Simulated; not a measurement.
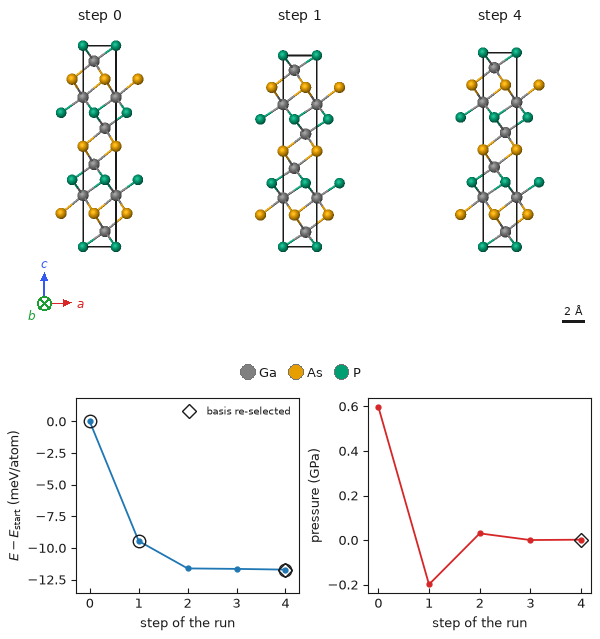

Frames of a relaxation of solid Ga2AsP (built on the Ca2NCl-166 type type), marked on the history of the run. A ball-and-stick model of the conventional cell (3 times the calculation's cell), seen along the b axis. Lengths and directions refer to the drawn axes.

These are results of an electronic-structure code, DFT, r2SCAN+rVV10, plane waves, PAW, not measurements. Set-up: plane-wave cutoff 500 eV; k-point mesh 8 × 8 × 8; occupations fermi dirac; smearing width 0.03 eV; no spin polarisation; cell and atoms relaxed; force threshold 0.01 eV/Å; at most 120 steps.

**Describe the path.**

After 3 accepted moves (4 points after the start) the energy has fallen by 11.7 meV per atom. The largest force component goes from 0.093 to 0.003 eV/Å. The pressure goes from 0.60 to 0.00 GPa. The SCF was repeated once at an unchanged geometry on a basis and grid sized afresh for the cell, which shifted the energy by 0.1 meV per atom at most. The largest moves relative to the cell, 0.015 Å, are those of Ga atoms. P and As stay in place. Cell: a = b 3.580 → 3.654 Å (+2.1 %), c 18.965 → 18.307 Å (−3.5 %). Volume +0.6 %. Some distances before and after: Ga–P 2.530 → 2.546 Å, As–Ga 2.677 → 2.664 Å. Bond angles that change, for instance: Ga–As–Ga 83.9° → 86.6°, Ga–As–Ga 96.1° → 93.4°, As–Ga–As 83.9° → 86.6°. The space group stays R-3m (No. 166). Energy changes below include the shifts from bases selected anew. From step 0 to 1: volume +0.8 %, energy −9.4 meV per atom. From step 1 to 4: volume −0.3 %, energy −2.3 meV per atom.

Timing: the r2SCAN+rVV10 relaxation behind this (4 atoms in its input) took 49 s of wall time on 2 threads of AMD EPYC 7R13 (Zen 3), with a peak memory of 0.88 GiB. The command was `dft run input.yaml --threads 2 --pin off --max-ram 29491MiB --backend cpu --events-out ev --progress --plain --runs-dir out`. The host was shared, so the time is rough. The program was a development build.
